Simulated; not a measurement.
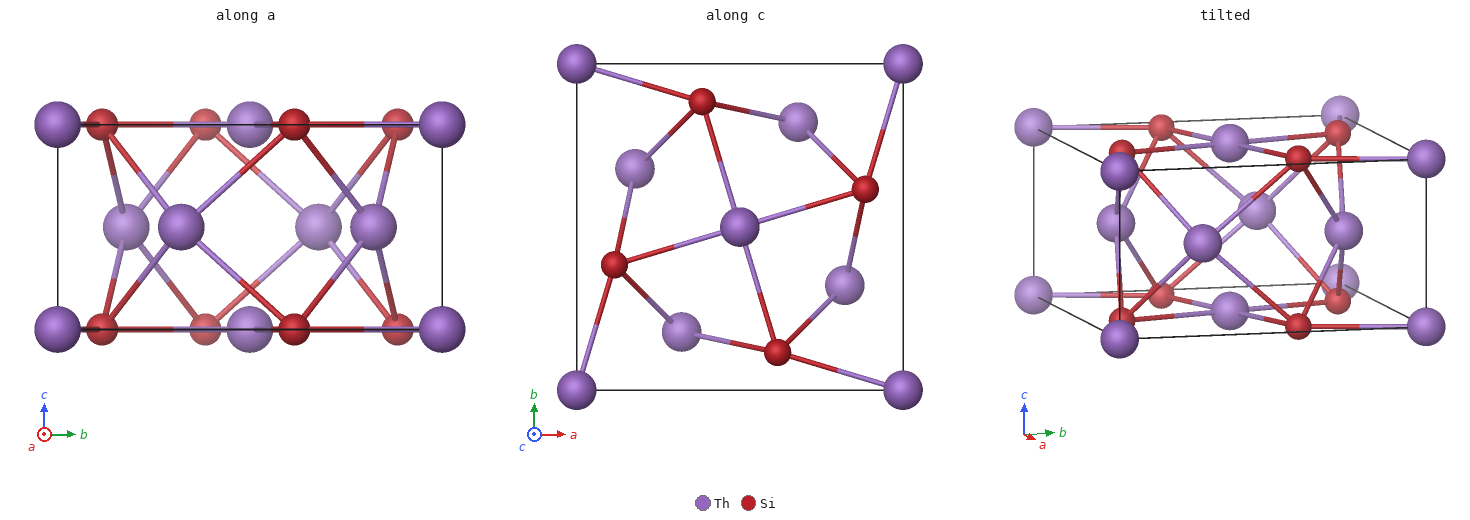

We look at a ball-and-stick model of the crystal along the a axis, along the c axis and slightly off an axis. Thin lines show the conventional unit cell, with boundary atoms drawn in all their periodic places.

Cell parameters: a = 8.07 Å, b = 8.07 Å, c = 4.30 Å, α = 90.00°, β = 90.00°, γ = 90.00°.

A stick is drawn for Si–Th up to 4.01 Å (cut-off distances).

Question: What ratio of elements does the structure have?

Answer: Th3Si2. The cell holds 6 Th, 4 Si, counting shared atoms by their share.

Question: Give the space group.

Answer: P4/mbm (No. 127), with Th on 2a, Th on 4h and Si on 4g.

Question: How do the bonded atoms link up through the crystal?

Answer: The bonds build a three-dimensional framework.

Origin of the cell: a structure type known for this compound. It was relaxed with the program, DFT PBE, scalar-relativistic, plane waves, PAW under a constraint or pressure on the cell, so some stress remains.

At this level of theory the cell isn't at rest (stretched, at -7 GPa), so its distances can differ from those at equilibrium, the more so the softer the solid.

Cost: the PBE fixed-volume relaxation behind this (10 atoms in its input) took 25 s of wall time on 8 threads of Arm Neoverse N1, with a peak memory of 1.3 GiB. The command was `dft run input.yaml --threads 8 --pin off --max-ram 12288MiB --backend cpu --events-out ev --progress --plain --runs-dir out`. The host was shared, and the program was a development build.
